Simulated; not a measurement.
Gd (slab)

```xyz
5
Lattice="3.6516 0.0000 0.0000 -1.8258 3.1624 0.0000 0.0000 0.0000 26.7057" Properties=species:S:1:pos:R:3 pbc="T T T"
Gd    0.0000    2.1082    7.5000
Gd    1.8258    1.0541   10.4264
Gd    0.0000    2.1082   13.3528
Gd    1.8258    1.0541   16.2793
Gd    0.0000    2.1082   19.2057
```

Hubbard U of 6 eV on Gd f only; spin-polarised.

These are results of an electronic-structure code, DFT PBE+U, scalar-relativistic, plane waves, PAW, not measurements.

**What will maps of the valence pseudo-density, electron localisation function and spin density show?**

Gd–Gd (3.65 Å): ρ at the midpoint is about 0.1 e/Å³; the ELF is about 0.20 at the midpoint: no localised pair shows between them.
The largest spin moments sit on Gd: +7.6 μB (×2) and +7.5 μB (×3) in one cell of 5 atoms: parallel main moments (a ferromagnetic arrangement) in this solution. The cell of the calculation (5 atoms) carries 39.6 μB of net spin moment.

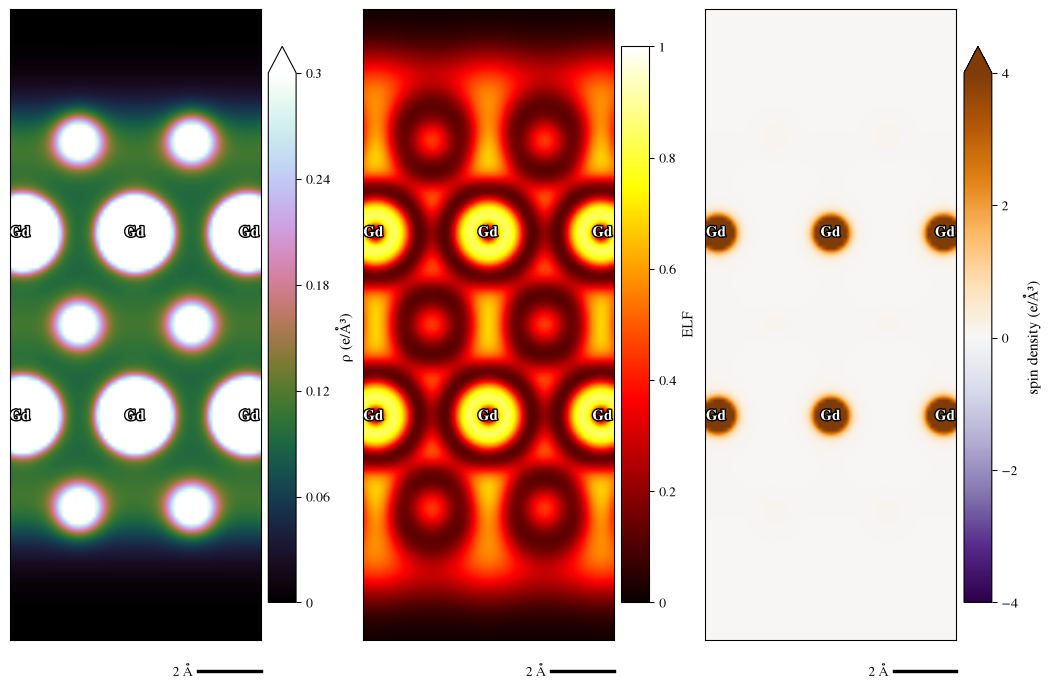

Computed valence pseudo-density, electron localisation function and spin density on the (100) plane of the calculation cell, a cut from vacuum to vacuum, in this order. 

In a PAW calculation such maps are meaningful between the atoms, not at the nuclei.

Run time: the PBE+U single point behind this (5 atoms in its input) took 49 s of wall time on 4 threads of Arm Neoverse V1, with a peak memory of 1.1 GiB. Command: `dft run input.yaml --threads 4 --pin off --max-ram 10240MiB --backend cpu --events-out ev --progress --plain --runs-dir out`. The host was shared with other jobs. The program was a development build.
